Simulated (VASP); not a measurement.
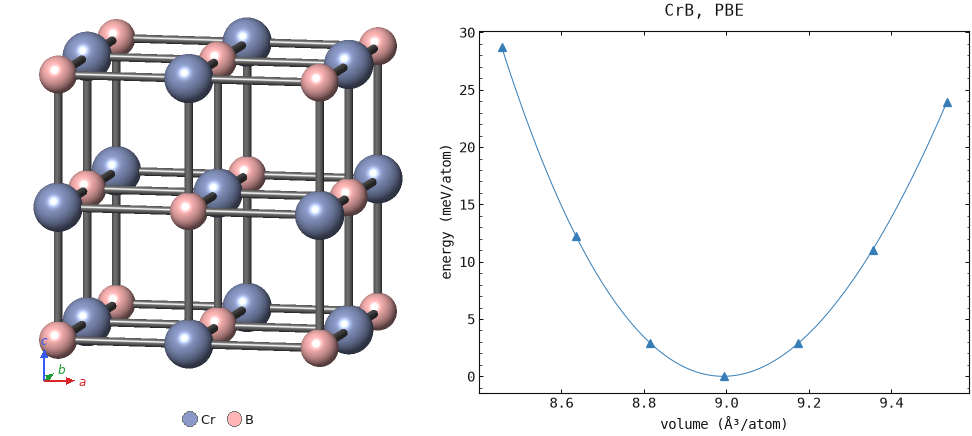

The plot gives the computed energy against volume for CrB, space group Fm-3m (No. 225) (cell built by us, not taken from a database). The conventional cell is drawn beside the plot.

Starting cell:
```xyz
2
Lattice="0.0000 2.0797 2.0797 2.0797 0.0000 2.0797 2.0797 2.0797 0.0000" Properties=species:S:1:pos:R:3 pbc="T T T"
Cr    2.0797    2.0797    2.0797
B     0.0000    0.0000    0.0000
```

Method: plane-wave DFT, collinear spins; energies at scaled volumes of the given cell, shape and fractions fixed, counted from the fit's minimum, third-order Birch-Murnaghan fit (VASP 6.6.1). Level: PBE, collinear spin.

| setting | value |
| --- | --- |
| k mesh | 11×11×11 |
| occupations | Fermi–Dirac |
| smearing width | 0.05 eV |
| potentials | VASP PAW PBE potentials, recommended |
| wave cutoff | 520 eV |

From this curve and the settings, what does the calculation give for the pressure at the same points?

The pressure falls from 17.93 GPa at volume 8.4551 Å³/atom to −13.53 GPa at 9.5344 Å³/atom, and changes sign near 8.99 Å³/atom.

| volume (Å³/atom) | pressure (GPa) |
| --- | --- |
| 8.4551 | 17.93 |
| 8.6350 | 11.26 |
| 8.8149 | 5.25 |
| 8.9948 | −0.18 |
| 9.1747 | −5.09 |
| 9.3545 | −9.52 |
| 9.5344 | −13.53 |

Wall times with 2 atoms in the input: PBE single point, 23 s; PBE equation of state (7 runs), 20 s to 2.8 min each. They ran on one MPI rank of Intel Xeon Platinum 8488C (Sapphire Rapids). Launch command: `mpirun -np 1 vasp_std > vasp.out`. The times give a sense of scale, and aren't a controlled comparison. The hosts were shared, so the times are rough.
